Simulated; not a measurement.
Structure of Nb:

```yaml
crystal:
  lattice:
    - [4.15774, 0.00000, 0.00000]
    - [0.00000, 4.15774, 0.00000]
    - [0.00000, 0.00000, 4.15774]
  atoms:
    - { symbol: Nb, position: [0.00000, 0.00000, 0.00000] }
    - { symbol: Nb, position: [0.00000, 0.50000, 0.50000] }
    - { symbol: Nb, position: [0.50000, 0.00000, 0.50000] }
    - { symbol: Nb, position: [0.50000, 0.50000, 0.00000] }
```

It is based on the input geometry of an electronic-structure calculation (not necessarily at equilibrium); the starting structure was generated, so it need not be a known form of this composition.

Q: Predict radii and indices of the first 5 visible rings (3 % of the strongest or more) for λ = 0.4133 Å and a flat detector at 180 mm.

A:
```
ring   radius  2θ (°)  d (Å)  hkl
   1  31.3 mm    9.88   2.40  111
   2  36.3 mm   11.41   2.08  200
   3  52.2 mm   16.16  1.470  220
   4  61.9 mm   18.98  1.254  311
   5  64.9 mm   19.83  1.200  222
```

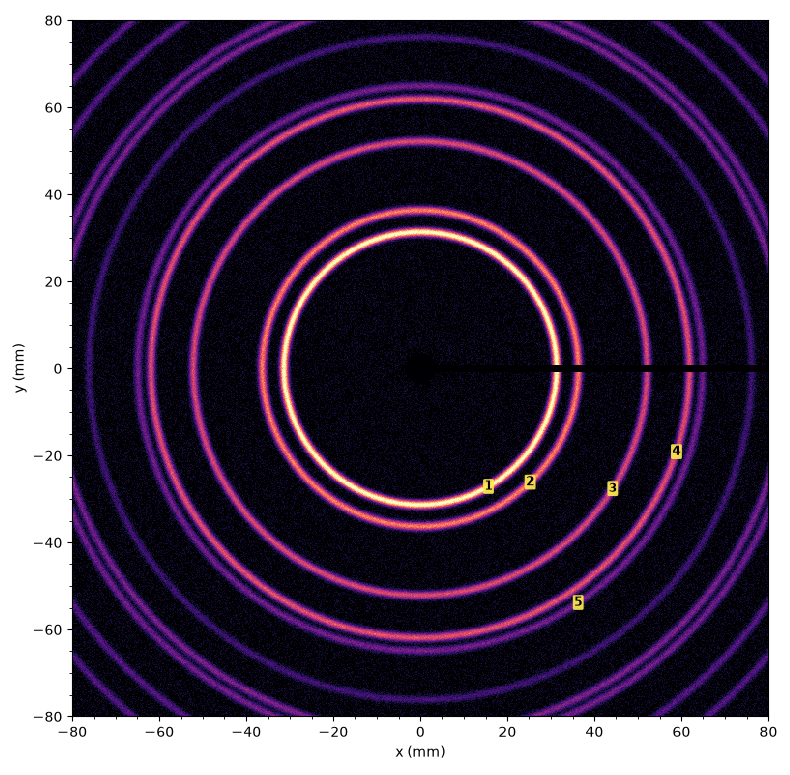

Simulated X-ray powder rings on a flat area detector normal to the beam: λ = 0.4133 Å, sample-to-detector distance 180 mm, axes in mm from the beam centre, beam polarised horizontally, for a fine-grained powder without texture. Kinematic intensities with B = 1.0 Å² for all atoms, without absorption; brightness goes as intensity to the power 0.5, clipped at the top, with counting noise. Reflections closer than the ring width show as one ring. The numbers mark the rings of the table.

Timing: the PBE single point behind this took 1.5 s of wall time on 4 threads (processor not recorded). The program was a development build.
